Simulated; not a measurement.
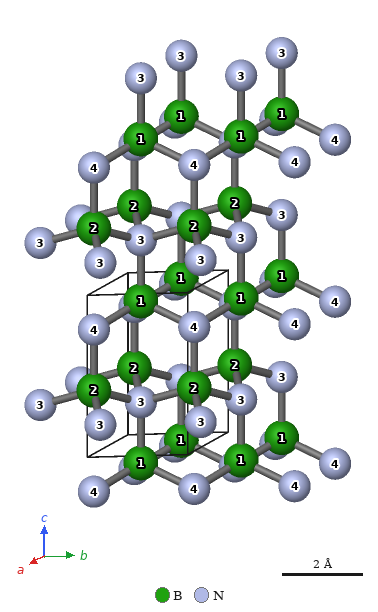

Reference structure: a crystal of BN (built on the wurtzite type) at its r2SCAN-relaxed geometry. Style: ball-and-stick. Shown: the cell of the calculation, repeated 2 × 2 × 2 with one cell outlined, slightly off an axis.

Method: DFT, PBE, plane waves, PAW. Set-up: plane-wave cutoff 420 eV; k-point mesh 12 × 12 × 6; occupations fermi dirac; smearing width 0.02 eV; no spin polarisation.

Change: All lengths are scaled by +2.0 % (volume +6.1 %). The atoms were relaxed with r2SCAN under that strain, and this is a single point on that geometry.

Predict the response.

Answer. It costs 13.9 meV per atom. The pressure goes from 4.7 to −16.0 GPa. The principal stresses (compression positive) are −16.2 GPa along c and −15.9 GPa across it. The forces stay under 0.01 eV/Å. Some distances before and after: B–N 1.576 → 1.610 Å, B–N 1.561 → 1.591 Å. The space group stays P6_3mc (No. 186).

The changed structure in the same view:

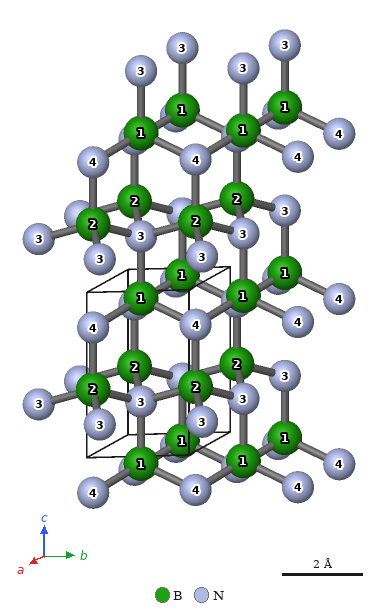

Run times: two timed runs behind this (PBE single point; inputs of 4 atoms) took 1.2 s of wall time each, on 2 threads of AMD EPYC 7R13 (Zen 3). Launch command: `dft run input.yaml --threads 2 --pin off --max-ram 29491MiB --backend cpu --events-out ev --progress --plain --runs-dir out`. The hosts were shared, and the program was a development build.
